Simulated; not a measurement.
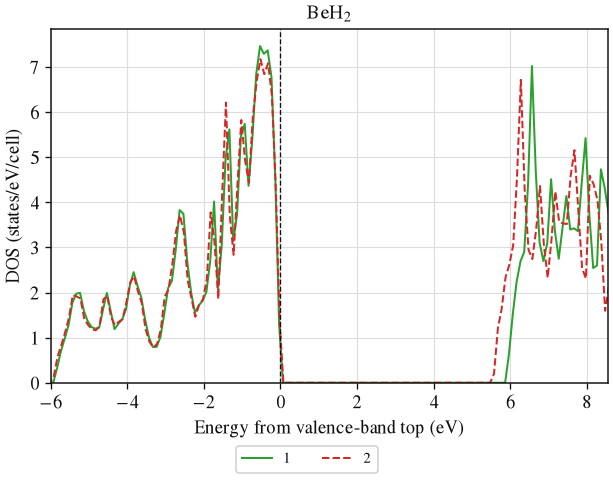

Total densities of states of BeH₂, space group C2, 12 atoms in the cell, by two methods on the same cell. Each is counted from its own valence-band top.

Which curve is which? The methods: LDA, PBE.

Answer. 1 is PBE; 2 is LDA. PBE gives a gap of 5.93 eV and LDA gives a gap of 5.55 eV.

Settings. PBE: DFT PBE, scalar-relativistic, plane waves, PAW, no spin polarisation, 6×6×6 k mesh, 420 eV cutoff. LDA: DFT LDA, scalar-relativistic, plane waves, PAW, no spin polarisation, 6×6×6 k mesh, 420 eV cutoff.

The structure is an invented one, so it need not be a known or stable phase.

Run times: of two timed runs behind this (inputs of 12 atoms), the shorter took 2.2 min of wall time and the longer 2.4 min, on one thread of Arm Neoverse V1. The hosts were shared, so the times are rough. The program was a development build.
